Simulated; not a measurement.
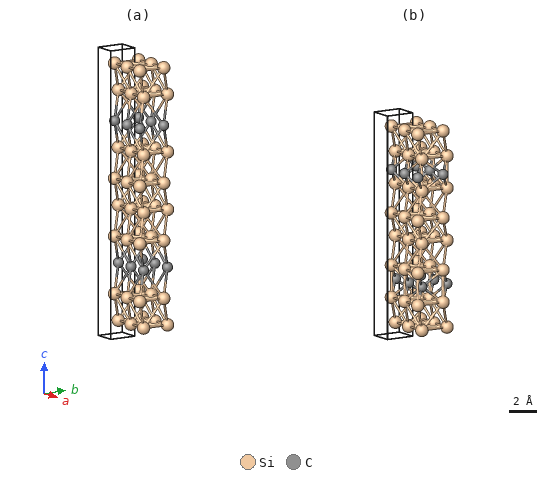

The structure of crystalline Si$_{4}$C (a generated structure, set up in P6_3/mmc) (coarse preliminary run) before (left) and after (right) a relaxation, at one scale.

A ball-and-stick model of the cell of the calculation, repeated 3 × 2 × 1 with one cell outlined, seen slightly off an axis.

Computed with DFT PBE, scalar-relativistic, plane waves, PAW.

Input
```yaml
crystal:
  lattice:
    - [2.7895866, 0.0, 0.0]
    - [-1.3947933, 2.41585286, 0.0]
    - [0.0, 0.0, 21.84173446]
  atoms:
    - { symbol: Si, position: [0.33333333, 0.66666667, 0.85] }
    - { symbol: Si, position: [0.33333333, 0.66666667, 0.05] }
    - { symbol: Si, position: [0.33333333, 0.66666667, 0.45] }
    - { symbol: Si, position: [0.33333333, 0.66666667, 0.65] }
    - { symbol: Si, position: [0.66666667, 0.33333333, 0.95] }
    - { symbol: Si, position: [0.66666667, 0.33333333, 0.15] }
    - { symbol: Si, position: [0.66666667, 0.33333333, 0.35] }
    - { symbol: Si, position: [0.66666667, 0.33333333, 0.55] }
    - { symbol: C, position: [0.33333333, 0.66666667, 0.25] }
    - { symbol: C, position: [0.66666667, 0.33333333, 0.75] }
basis:
  ecutwfc: 420
kpoints:
  mp_grid: { grid: [6, 6, 1] }
hamiltonian:
  xc: pbe
scf:
  occupations: { method: gaussian, width: 0.1 }
  lower_state_search: "off"
output:
  forces: true
  stress: true
  eigenvalues: true
relax:
  adjacent_minimum: "off"
  f_tol: 0.04
  max_steps: 70
  cell: { stress_tol: 0.4 }
```

Launched with:
```bash
dft run input.yaml --threads 1 --pin off --max-ram 2560MiB --backend cpu --events-out ev --progress --plain --runs-dir out
```

Summarise the run.

Answer. The largest moves relative to the cell, 0.47 Å, are those of Si1, Si4, Si6 and Si7. Si4 goes along +c. C stays in place. The volume changes by −14.5 %, with a = b 2.790 → 2.931 Å (+5.1 %), c 21.842 → 16.926 Å (−22.5 %). Some distances before and after: Si1–Si4 4.368 → 2.437 Å, Si1–C10 2.714 → 2.085 Å, Si2–Si5 2.714 → 2.533 Å, Si1–Si1 2.790 → 2.931 Å. Among the angles between lasting bonds that change: Si2–Si5–Si2 61.9° → 70.7°, Si1–Si5–Si2 107.2° → 98.8°, Si5–Si1–Si5 61.9° → 66.5°. The space group stays P6_3/mmc (No. 194). After 18 accepted moves (21 points after the start) the energy has fallen by 798 meV per atom. The largest force component goes from 1.5 to 0.011 eV/Å. The pressure goes from −10.16 to 0.09 GPa. The line search rejected the trial steps at points 5, 8 of the run, counted from 0. At 1 point the geometry stayed and the basis and grid were re-selected for the new cell (energy shift of 0.4 meV per atom at most each time). Cost: 41 s on 1 thread of Intel(R) Xeon(R) Platinum 8488C (Sapphire Rapids), on a shared host, peak memory 0.45 GiB.

Limits of the set-up: the k-point mesh may be coarse for a cell with partly filled bands.
